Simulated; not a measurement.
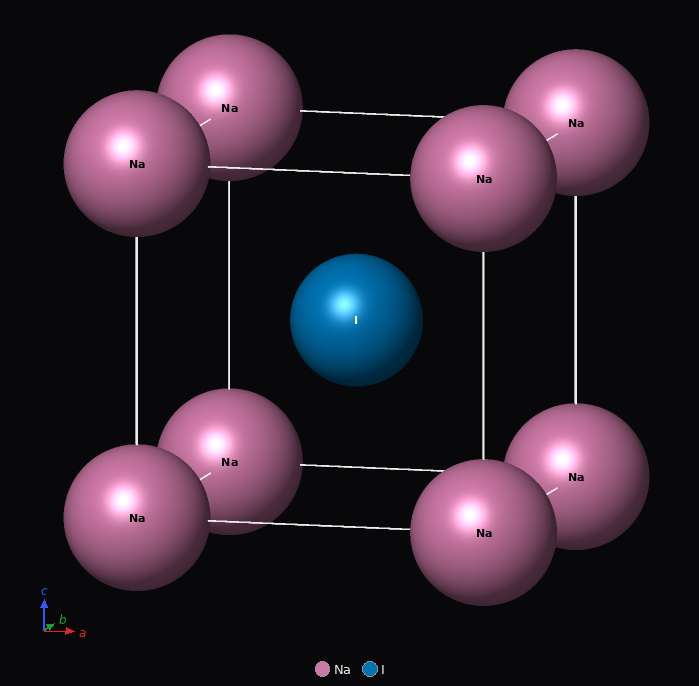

A spheres-only picture of a crystal structure, seen slightly off an axis. The parallelepiped is the conventional unit cell.

NaI, caesium chloride (CsCl, B2) type, space group Pm-3m (No. 221), a = 4.142 Å, b = 4.142 Å, c = 4.142 Å, α = 90.00°, β = 90.00°, γ = 90.00°. The structure comes from a structure type filled with these elements by a generator (whether the compound takes this form wasn't checked). The cell was then strained or its atoms displaced on purpose. It went into a calculation with the program.

This one geometry was computed with an electronic-structure code (DFT, plane waves, PAW) at three levels of theory: HSE06, PBE and r2SCAN. It was relaxed with r2SCAN and then strained.

> How does the band gap change with the level of theory?

PBE: a gap of 2.20 eV, indirect; r2SCAN: a gap of 2.94 eV, indirect; HSE06: a gap of 3.13 eV, indirect.

> Collect the results in a table.

| level | cutoff (eV) | k-mesh of the run's cell | gap (eV) | pressure (GPa) |
| --- | --- | --- | --- | --- |
| HSE06 | 420 | 4×4×4 | 3.13 | -0.9 |
| PBE | 420 | 6×6×6 | 2.20 | -0.8 |
| r2SCAN | 500 | 6×6×6 | 2.94 | -1.1 |

Gaps are taken on the k-mesh, the band path or extra points of each run.

Wall-clock times with 2 atoms in the input: PBE single point, 2.3 s; r2SCAN single point, 2.5 s; HSE06 single point, 21 s. They ran on 4 threads (processor not recorded). Each time covers all that its run computed. The program was a development build.
